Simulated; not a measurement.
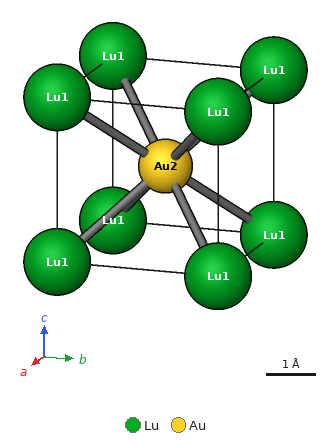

The structure as given in the input (ball-and-stick view of the cell of the calculation, seen slightly off an axis; atoms are numbered from 1 in the order of the input).

Single-point calculation of LuAu

LuAu (Pm-3m, 2 atoms in the cell), computed with DFT r2SCAN, scalar-relativistic, plane waves, PAW, no spin polarisation.

Figures and captions count atoms from 1; the log counts them from 0 in places.

The input
```yaml
crystal:
  lattice:
    - [3.5351945587, 0.0, 0.0]
    - [0.0, 3.5351945587, 0.0]
    - [0.0, 0.0, 3.5351945587]
  atoms:
    - { symbol: Lu, position: [0.0, 0.0, 0.0] }
    - { symbol: Au, position: [0.5, 0.5, 0.5] }
basis:
  ecutwfc: 500
  ecutrho_ratio: 4
kpoints:
  mp_grid: { grid: [10, 10, 10] }
hamiltonian:
  xc: r2scan
scf:
  occupations: { method: gaussian, width: 0.05 }
output:
  forces: true
  stress: true
  eigenvalues: true
  populations: true
  hubbard: { sites: [{ species: Lu, l: f }] }
  write_density: true
  write_potential: true
  elf: true
  volumetric_format: npy
```

Launched with:
```bash
dft run input.yaml --threads 2 --pin off --max-ram 2662MiB --backend cpu --events-out ev --progress --plain --runs-dir out
```

Log
```
Lu: projections on atomic orbitals take those of the free atom [Kr 4d10] 4f14 5s2 5p6 5d1 6s2, of charge +0.00 (hamiltonian.pseudopotentials.projection_atoms); the dataset's partial waves leave at most 5.1e-5 of an orbital's norm unspanned inside its sphere
Engine: dft, aarch64-unknown-linux-gnu
Pseudopotentials: kind: paw
Pseudopotential: Lu, paw, valence charge 25, recommended cutoff 500 eV (meta_gga), Lu.paw
Pseudopotential: Au, paw, valence charge 19, recommended cutoff 500 eV (meta_gga), Au.paw
Functional definition: r2SCAN
  parameter k0 = 0.174
  parameter k1 = 0.065
  parameter a1 = 4.9479
  exchange = r2scan_x(k0 = k0, k1 = k1, a1 = a1)
  correlation = r2scan_c
Crystal: 2 atoms, lattice volume = 44.181 Å³
Basis set: ecut = 500 eV, 1141 PW (Γ), exchange–correlation on 108×108×108 points (64 copies of the dense FFT grid, shifted against one another)
Bands: 27, of which v1, the nominal top of the filled ones, is band 22 counted from 1 (21 counted from 0)
Symmetry: 48 space group operations
Space group: Pm-3m (ITA 221), of the structure as read, at distance tolerance 3.5e-5 Å
k-points: 56 of 1000
Non-local potential: Lu, projectors of the file, l = 0: 3, l = 1: 2, l = 2: 2, l = 3: 3
Non-local potential: Au, projectors of the file, l = 0: 3, l = 1: 2, l = 2: 2, l = 3: 1
PAW form: soft (Blöchl's): semilocal exchange-correlation on the pseudo side does not see the compensation charge
PAW frozen core: Lu, regenerated for the run's functional (the file was generated under x = pbe(κ = 0.804, μ = 0.2195149727645171), c = pbe(β = 0.06672455060314922))
PAW frozen core: Au, regenerated for the run's functional (the file was generated under x = pbe(κ = 0.804, μ = 0.2195149727645171), c = pbe(β = 0.06672455060314922))
PAW one-centre angular grid: Lu, 974 points (default); XC on 160 Gauss nodes
PAW one-centre angular grid: Au, 590 points (default); XC on 160 Gauss nodes
Initial density: superposition of atomic densities (neutral atoms: chi_scale 0, normalization atom), corrected by the library's trained network
Initial wavefunctions: pseudopotential atomic-orbital guess
Functional: x = r2scan, c = r2scan; τ floored in thin density (d = 2e-4 eV/Å³)
SCF iter   1: F=—  HF=-27909.062104 eV  |F-HF|=—  |Δ(HF+E_count)|=         —  Δρ=1.04e-2  dr2=5.57e-2  dr2_τ=2.63e-2  ethr=1.77e-3  ⟨swp⟩=5.1  Hψ=7052  notcnv=0
preconditioner: auto → Resta (q_TF=auto, 2.726 Å⁻¹)  ε∞=7.5  [insulator: Δε(μ)=0.057 eV  Ē_g=12.787 eV  σ=0.050 eV  W_gap=0.57  n_scr=18 (ndim 8)  ℏωp=32.6 eV  f_vac=0.000  D(μ)=0.91/eV (n_scr^D=6)  ε∞_Penn≈7.5]
SCF iter   2: F=—  HF=-27909.059630 eV  |F-HF|=—  |Δ(HF+E_count)|=   2.47e-3  Δρ=5.70e-3  dr2=1.52e-2  dr2_τ=3.30e-3  ethr=1.27e-4  ⟨swp⟩=3.9  Hψ=4432  notcnv=0  defer=42
SCF iter   3: F=—  HF=-27909.053996 eV  |F-HF|=—  |Δ(HF+E_count)|=   5.63e-3  Δρ=3.19e-3  dr2=5.21e-3  dr2_τ=4.27e-4  ethr=3.45e-5  ⟨swp⟩=2.6  Hψ=2831  notcnv=0  defer=42
SCF iter   4: F=—  HF=-27909.053954 eV  |F-HF|=—  |Δ(HF+E_count)|=   4.20e-5  Δρ=1.36e-3  dr2=1.09e-3  dr2_τ=6.35e-5  ethr=1.18e-5  ⟨swp⟩=2.3  Hψ=2792  notcnv=0  defer=42
SCF iter   5: F=—  HF=-27909.054036 eV  |F-HF|=—  |Δ(HF+E_count)|=   8.17e-5  Δρ=3.29e-4  dr2=6.08e-5  dr2_τ=3.46e-6  ethr=2.48e-6  ⟨swp⟩=2.1  Hψ=2533  notcnv=0  defer=42
SCF iter   6: F=—  HF=-27909.054053 eV  |F-HF|=—  |Δ(HF+E_count)|=   1.70e-5  Δρ=1.03e-4  dr2=3.07e-6  dr2_τ=5.81e-7  ethr=1.38e-7  ⟨swp⟩=2.0  Hψ=2650  notcnv=0  defer=42
SCF iter   7: F=—  HF=-27909.054053 eV  |F-HF|=—  |Δ(HF+E_count)|=   3.90e-7  Δρ=2.64e-5  dr2=2.13e-7  dr2_τ=6.18e-9  ethr=6.97e-9  ⟨swp⟩=2.0  Hψ=2471  notcnv=0  defer=42
SCF iter   8: F=-27909.054053 eV  HF=-27909.054053 eV  |F-HF|=1.21e-8  |Δ(HF+E_count)|=   1.36e-7  Δρ=6.76e-6  dr2=1.34e-8  dr2_τ=2.61e-9  ethr=2.27e-10  ⟨swp⟩=14.6  Hψ=13917  notcnv=0
SCF 1 converged in 8 iterations: F = -27909.054053 eV  dr2 = 1.34e-8
  Residual-converged pass: ⟨swp⟩=1.0  Hψ=1736  notcnv=0  max |occ|·‖R‖ = 7.0e-9 eV (tolerance 1.0e-8 eV)  dr2=1.34e-8  dr2_τ=2.61e-9  dr2_onsite=1.44e-8  max |Δocc| = 1.9e-13
  greatest PAW one-centre occupation: 1.003 electrons in one spin orbital (limit 2), on the Au atom at site 1 (counted from 0), in its partial waves of l = 0
SCF converged after 8 iterations
Free energy (F): -27909.054053 eV
Harris-Foulkes:  -27909.054053 eV  (|F-HF|=1.21e-8)
Internal energy: -27909.052899 eV  (E = F + TS)
E sigma→0 (E₀):  -27909.053476 eV
Entropy (-TS):   -0.001154 eV (-0.577 meV/atom)
Fermi energy:    17.355780 eV
--- Per-component energies (eV) ---
  E_band       = -236.004291
  E_kinetic    = 1022.268142
  E_local      = -8229.977890  (includes V_loc(G=0)·N_el)
  E_nonlocal   = 641.879447
  E_hartree    = 3451.562500
  E_xc         = -433.590154
  E_vxc        = -601.364194  (∫ρ·V_xc dr)
  E_paw        = -17112.547489  (= ΣΔE_a)
  E_vpaw       = -9.653862  (= ΣTr[D̂ρ^β])
  E_aug_tail   = 0.000700  (compensation charges beyond the density's cutoff)
  E_vtau       = 37.710791  (kinetic-family band-sum trace: ∫τ·v_τ [+ j·A + Jᵃ·Aᵃ] dr)
  E_ewald      = -7249.149355
  E_core_change = 0.501199  (= ΣΔE_core)
  E_smearing   = -0.001154  (= −TS)
  E_closure    = -0.000000  (closes the sum)
  Σ components = -27909.054053   (vs F -27909.054053, Δ=0.00e0)
--- Forces (eV/Å), atoms counted from 1 ---
  atom   1  Lu    -0.00000000    -0.00000000     0.00000000
  atom   2  Au     0.00000000    -0.00000000     0.00000000
  max |Σ_I F_I| component: 1.06e-28 eV/Å
--- Stress (GPa, compression-positive) ---
       -2.534277       0.000000       0.000000
        0.000000      -2.534277       0.000000
        0.000000       0.000000      -2.534277
  P = ⅓ Tr σ = -2.5343 GPa (-25.343 kbar)
--- Band table (eV; the first three rows and the last of 56) ---
  k-point 0: bands = ["-91.0193", "-41.8188", "-41.8188", "-41.8188", "-41.0512", "-10.9797", "-10.9797", "-10.9797", "8.7905", "11.3686", "11.3686", "11.8317", "11.8317", "11.8317", "11.8410", "11.8410", "11.8410", "11.8633", "12.6953", "12.6953", "12.6953", "18.8612", "18.8612", "22.7590", "22.7590", "22.7590", "23.3015"]
  k-point 1: bands = ["-91.0193", "-41.8202", "-41.8187", "-41.8187", "-41.0499", "-11.0014", "-10.9783", "-10.9783", "8.9642", "11.3791", "11.4507", "11.8258", "11.8258", "11.8383", "11.8393", "11.8393", "11.8481", "11.8606", "12.6839", "12.6839", "12.7272", "18.7737", "18.7902", "21.7390", "21.7390", "22.6102", "22.7031"]
  k-point 2: bands = ["-91.0193", "-41.8238", "-41.8185", "-41.8185", "-41.0468", "-11.0578", "-10.9746", "-10.9746", "9.4642", "11.4020", "11.6722", "11.7981", "11.7981", "11.8125", "11.8393", "11.8461", "11.8461", "11.9453", "12.6566", "12.6566", "12.8072", "18.2272", "18.5410", "20.7025", "20.7025", "21.8971", "22.5576"]
  k-point 55: bands = ["-91.0189", "-41.8270", "-41.8270", "-41.8270", "-41.0294", "-11.1469", "-11.1469", "-11.1469", "11.7814", "11.8315", "11.8315", "11.8315", "11.8644", "11.8644", "11.8644", "11.9132", "11.9132", "11.9132", "13.4707", "13.4707", "15.7158", "15.7158", "15.7158", "17.7280", "23.8469", "23.8469", "24.5607"]
--- Löwdin populations: 2 sites ---
  site symbol       q [e]
     0     Lu     25.0706
     1     Au     18.6324
  spilling = 0.006750 (of n_electrons = 44.000000)
--- Occupation matrices: 1 shell (Löwdin-built; ε = 2.00e-2, provisional) ---
  Lu0 f_4F: site group Oh (m-3m)
  Lu0 f_4F -      Tr n = 6.9974  λ = 0.999 1.000 1.000 1.000 1.000 1.000 1.000  [7× z3 0.14 (T1u 0.43) T1u(0.43)]
  Tr n, λ and their labels are of the run-group-symmetrised matrices; stabiliser: 96 of 96 elements of G0×{1,Θ} (closed), max defect 5.3e-15 at τ = 4.2e-3
```

File populations.tsv
```
# site	symbol	l	j	q
# orbitals = lowdin
# n_electrons = 44.000000
# spilling = 0.006750
# projection_atom_Lu: [Kr 4d10] 4f14 5s2 5p6 5d1 6s2
0	Lu	0_5S	-	1.984924
0	Lu	0_6S	-	0.844402
0	Lu	1_5P	-	5.988097
0	Lu	2_5D	-	2.258326
0	Lu	3_4F	-	13.994888
1	Au	0_5S	-	1.973490
1	Au	0_6S	-	1.105052
1	Au	1_5P	-	5.985030
1	Au	2_5D	-	9.568798
```

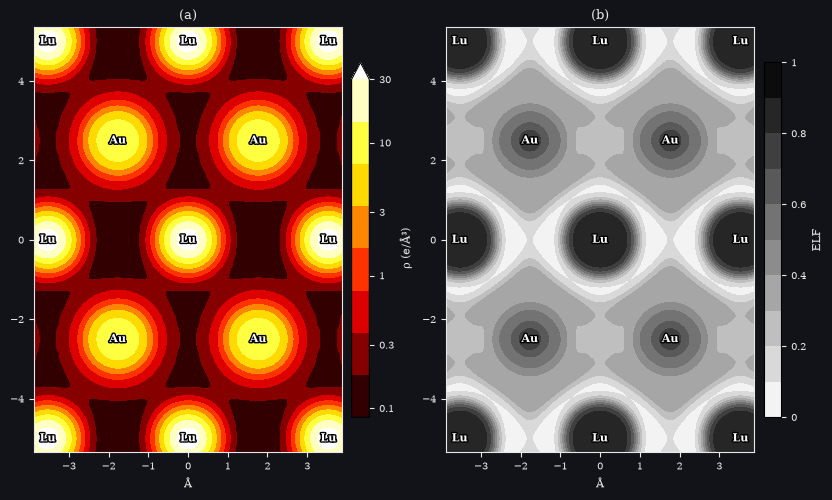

(a) valence pseudo-density; (b) ELF on the (110) plane of the conventional cell. The section cuts through Lu and Au sites. Lu–Au (3.06 Å): ρ is about 0.21 e/Å³ halfway; the ELF is about 0.25 at the midpoint (a largely ionic contact). Away from the nuclei the density in this plane falls to 0.09 e/Å³ at its lowest. The strong features right at Lu and Au lie inside the PAW spheres (semicore, d or f shells) and say nothing about bonding. The plotted fields are those of the smooth pseudo-waves, so they aren't physical inside the PAW spheres.

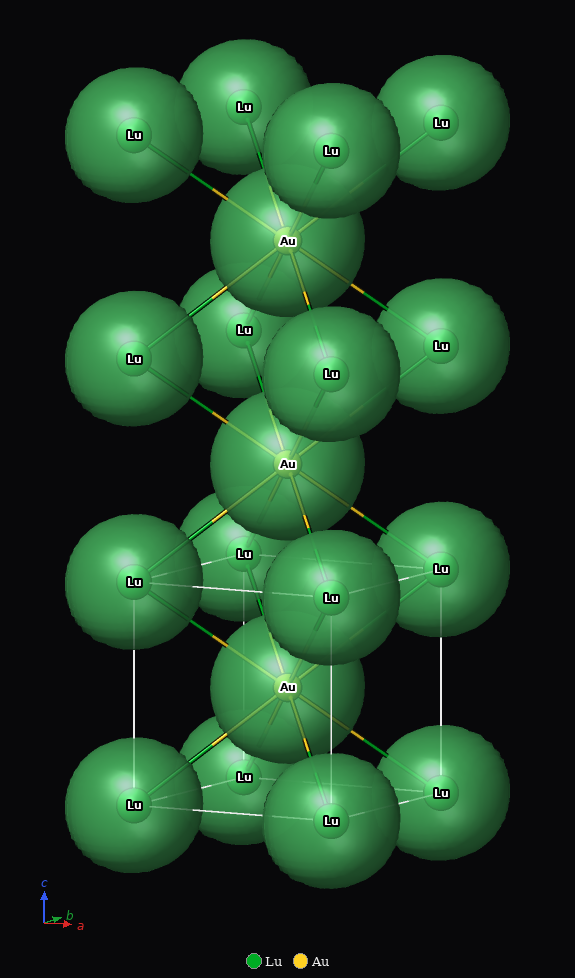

Isosurface of the valence charge density (pseudo) at 0.4 e/Å³ (green), seen at an oblique angle. Sticks mark near contacts. The outline is the cell set on symmetry axes. At this value the density breaks into separate islands; it holds about 85 % of the electrons treated as valence (semicore included). It is pinched off along the Lu–Au (3.06 Å) contacts. On the grid the lowest density along these lines, outside the cores, is 0.19 e/Å³ (Lu–Au, 3.06 Å).

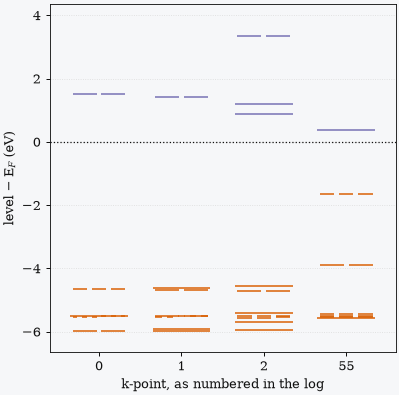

Kohn–Sham levels near the Fermi level (dotted) at the few k-points that the log prints; levels within 0.02 eV of each other stand side by side. The system is metallic on the full mesh.

Summary

| quantity | value |
| --- | --- |
| outcome | converged |
| space group (tolerance 0.01 Å) | Pm-3m (221) |
| electrons treated | 44 |
| free energy | −27909.0541 eV |
| Fermi energy | 17.356 eV |
| gap on the k-point mesh | none (metallic) |
| pressure | −2.53 GPa |
| largest force (length of the vector) | under 0.001 eV/Å |
| hardware | 2 threads of Arm Neoverse V1, 24 GiB of memory available, shared host |
| wall time | 7.4 s (CPU time 14 s) |
| peak memory | 0.46 GiB |

Notes

Spin–orbit coupling is left out, which matters for Au.
